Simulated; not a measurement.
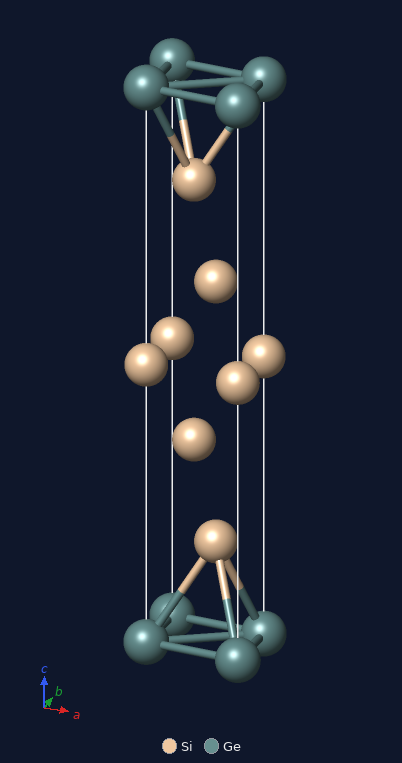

We look at a ball-and-stick model of the crystal slightly off an axis. The wireframe shows the conventional unit cell. Cell: a = 2.86 Å, b = 2.86 Å, c = 13.18 Å, α = 90.00°, β = 90.00°, γ = 120.00°.

It goes back to a structure type filled with these elements by a generator (whether the compound takes this form wasn't checked). Earlier steps of the study, as a rule a relaxation of our own, may have changed the cell and positions, so they can lie some per cent off the listed ones. The program was used for an electronic-structure calculation on it.

Question: Characterise what is shown.

Answer: Its composition is Si5Ge. Space group: P-3m1 (No. 164). Lattice: primitive hexagonal. It has 6 atoms to the cell (5 Si, 1 Ge).

Method used: DFT PBE, scalar-relativistic, plane waves, PAW. It ran with E_cut = 420 eV, an 18×18×4 grid in reciprocal space, Gaussian smearing of 0.1 eV, no spin polarisation.

Question: Does it come out as a metal, or with a gap?

Answer: No gap: in this calculation bands cross the Fermi level.

Question: What charge does Bader's analysis assign to each element?

Answer: Si -0.01 e; Ge +0.05 e.

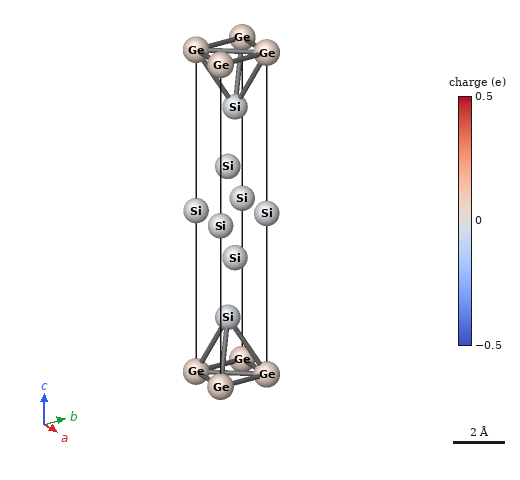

The atoms coloured by those charges. The run's cell of 6 atoms is drawn.

Question: Does the calculation find this structure at rest?

Answer: Yes. All forces vanish to within 0.01 eV/Å. The pressure is 0.0 GPa, close to zero.

The PBE single point behind this (6 atoms in its input) needed 2.3 min of wall time on one thread of AMD EPYC (Zen 3), with a peak memory of 0.71 GiB. The command was `dft run input.yaml --threads 1 --pin off --max-ram 2560MiB --backend cpu --events-out ev --progress --plain --runs-dir out`. The host was shared, so the time is rough. The program was a development build.
